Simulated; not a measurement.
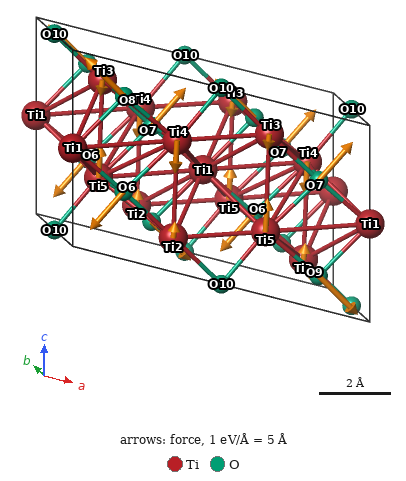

Starting geometry of solid TiO (a generated structure, set up in C2/m) with the computed forces as orange arrows. The picture is a ball-and-stick view of the conventional cell (2 times the calculation's cell), seen slightly off an axis. Lengths and directions refer to the drawn axes.

The calculation used DFT, PBE, plane-wave PAW, default files, scalar-relativistic, frozen cores. (plane-wave cutoff 420 eV; k-point mesh 10 × 10 × 7; occupations fermi dirac; smearing width 0.05 eV; collinear spin; potentials kind: paw, frozen_core: stored; atoms relaxed in a fixed cell; force threshold 0.02 eV/Å; at most 60 steps)

Q: What follows when this structure is relaxed?

A: It isn't relaxed: the largest force vector, on O atoms, is 0.34 eV/Å. The atoms end up moving mostly along the starting forces (cosine between the two patterns 0.86). The largest moves, 0.039 Å, are those of O6 and O7. O7 goes along [1 0 2]. Largest moves by element: O 0.039 Å, Ti 0.022 Å. The cell stays as it was. Some distances before and after: Ti4–Ti5 3.057 → 3.029 Å, Ti4–O8 2.085 → 2.107 Å, Ti1–Ti4 3.066 → 3.044 Å, Ti4–O6 2.103 → 2.124 Å. Bond angles that change, for instance: Ti4–O7–Ti4 168.4° → 171.4°, Ti1–O7–Ti3 177.7° → 180.0°. The space group stays C2/m (No. 12). After 3 geometry steps the energy has fallen by 24.0 meV per cell of the calculation. The largest force component goes from 0.29 to 0.0079 eV/Å. The program noted that the starting moments weren't kept. The run took 95 s on 4 threads of Intel(R) Xeon(R) 6975P-C (Granite Rapids) (shared host), peak memory 2.1 GiB.
